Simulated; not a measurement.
System: fluorite-type ZrO₂, space group Fm-3m, 3 atoms in the primitive cell; at the first point, cubic a = 5.116 Å, relaxed at zero pressure beforehand. The cell is squeezed uniformly and kept in this structure, whether or not it stays the stable one. Method: PBE, all-electron LAPW, no spin polarisation, no spin-orbit coupling, 11×11×11 k mesh, Fermi-Dirac smearing of 0.08 eV.

Q: How will the gap change from 0 GPa to 302 GPa?

A: The gap grows from 3.35 eV at 0 GPa to 4.43 eV at 302 GPa.

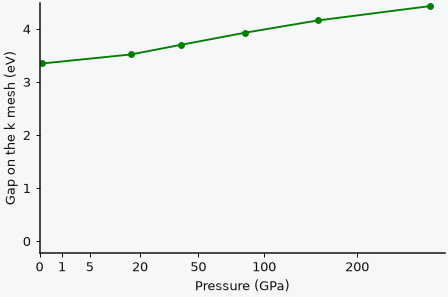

Smallest gap on the k mesh (the pressure axis goes as the square root).

| pressure | gap (eV) | V/V0 |
| --- | --- | --- |
| 0 GPa | 3.35 | 1.00 |
| 17 GPa | 3.52 | 0.94 |
| 39 GPa | 3.70 | 0.88 |
| 84 GPa | 3.93 | 0.80 |
| 153 GPa | 4.16 | 0.72 |
| 302 GPa | 4.43 | 0.62 |

LDA, GGA and most meta-GGA functionals understate gaps. The usual form of ZrO2 is monoclinic (baddeleyite). A mesh with an odd division misses points of the zone boundary, where band edges can lie.

Cost: 6 timed runs behind this (inputs of 3 atoms) took 12 to 20 s of wall time each (median 13 s), on one thread of Intel Xeon Platinum 8488C (Sapphire Rapids). The hosts were shared, and the program was a development build.
